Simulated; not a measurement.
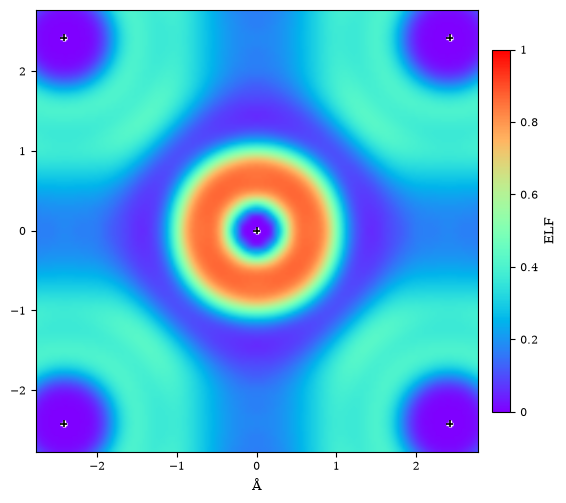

The electron localisation function on a plane through atoms (crosses mark nuclei in the plane).

Level of theory: DFT PBE, scalar-relativistic, plane waves, PAW; 4f electrons in the core of a trivalent norm-conserving potential.

Candidates:
A. DyPb3, a = 4.84 Å, b = 4.84 Å, c = 4.84 Å, α = 90.00°, β = 90.00°, γ = 90.00°. Space group Pm-3m; a generated structure, not necessarily the stable one; changed on purpose from its base cell (volume × 0.97); computed without spin polarisation; no Hubbard U on the f states and no spin–orbit coupling.
B. Er2Se3, a = 4.10 Å, b = 4.10 Å, c = 10.43 Å, α = 90.00°, β = 90.00°, γ = 120.00°. Space group P-3m1; a generated structure, not necessarily the stable one; computed without spin polarisation; no Hubbard U on the f states and no spin–orbit coupling.

Which candidate gave the map?

Answer. Candidate A: DyPb3 on the (100) plane of the conventional cell, which holds Dy and Pb. Dy–Pb (3.42 Å): the ELF is about 0.30 at the midpoint and 0.10 at its lowest between the atoms; no localised pair shows between them.

Wall time of the runs: PBE single point (4 atoms), 23 s on one thread of Arm Neoverse V2; PBE cell relaxation (5 atoms), 4.3 min on one thread of Intel Xeon at 2.5 GHz (Skylake/Cascade Lake). Each time covers all that its run computed. The hosts were shared, so the times are rough. The program was a development build.
